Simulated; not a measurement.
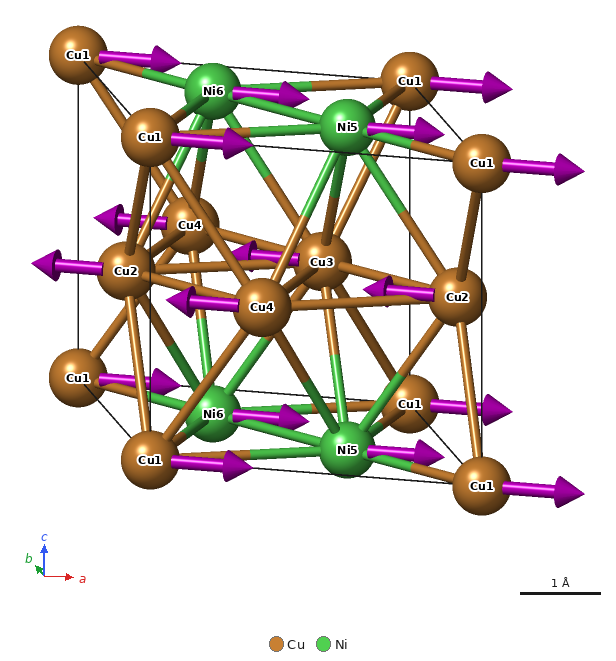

The lowest optical mode of solid Cu2Ni (a generated structure), space group P-62m (No. 189), at the zone centre. Displacements are drawn as purple arrows; their common scale and sign are arbitrary. The picture is a ball-and-stick view of the cell of the calculation, seen slightly off an axis.

All numbers below come from an electronic-structure code, DFT PBE, scalar-relativistic, plane waves, PAW.

Input
```yaml
crystal:
  lattice:
    - [4.3809083886, 0.0, 0.0]
    - [-2.1904541943, 3.7939779562, 0.0]
    - [0.0, 0.0, 4.176586743]
  atoms:
    - { symbol: Cu, position: [0.0, 0.0, 0.0] }
    - { symbol: Cu, position: [0.0, 0.3372042769, 0.5] }
    - { symbol: Cu, position: [0.6627957231, 0.6627957231, 0.5] }
    - { symbol: Cu, position: [0.3372042769, 0.0, 0.5] }
    - { symbol: Ni, position: [0.6666666667, 0.3333333333, 0.0] }
    - { symbol: Ni, position: [0.3333333333, 0.6666666667, 0.0] }
basis:
  ecutwfc: 420
kpoints:
  mp_grid: { grid: [12, 12, 10] }
hamiltonian:
  xc: pbe
scf:
  occupations: { method: fermi_dirac, width: 0.15 }
output:
  eigenvalues: true
phonons:
  method: dfpt
  eigenvectors: true
  qmesh: [2, 2, 2]
  temperatures: { t_max: 1000, t_step: 100 }
  qpath:
    path:
      - [[0.0, 0.0, 0.0], [0.5, 0.0, 0.0], [0.33333333, 0.33333333, 0.0], [0.0, 0.0, 0.0], [0.0, 0.0, 0.5], [0.5, 0.0, 0.5], [0.33333333, 0.33333333, 0.5], [0.0, 0.0, 0.5]]
      - [[0.5, 0.0, 0.5], [0.5, 0.0, 0.0]]
      - [[0.33333333, 0.33333333, 0.5], [0.33333333, 0.33333333, 0.0]]
    npoints: 8
```

Command:
```bash
dft run input.yaml --threads 4 --pin off --max-ram 8192MiB --backend cpu --events-out ev --progress --plain --runs-dir out
```

The frequencies depend somewhat on the k-mesh and the smearing.

Is the structure stable against all modes at this point?

Yes: this softest mode has a real frequency, and so have all others here. That speaks for this wave vector alone: the rest of the zone isn't judged here. This is the E′ mode (doubly degenerate; one member of the set is drawn) at 13.9 meV, the lowest optical level, infrared- and Raman-active by symmetry. The Cu (1a) and Ni sublattices move against the Cu (3g) sublattice, along a; the kinetic energy is shared as Cu 68 %, Ni 32 %. In this calculation the crystal has no gap, so free carriers would screen its infrared response.

Time and hardware: the PBE phonon run behind this took 39 min of wall time on 4 threads of Intel Xeon at 2.7 GHz, with a peak memory of 4.9 GiB. The host was shared, so the time is rough. The program was a development build.
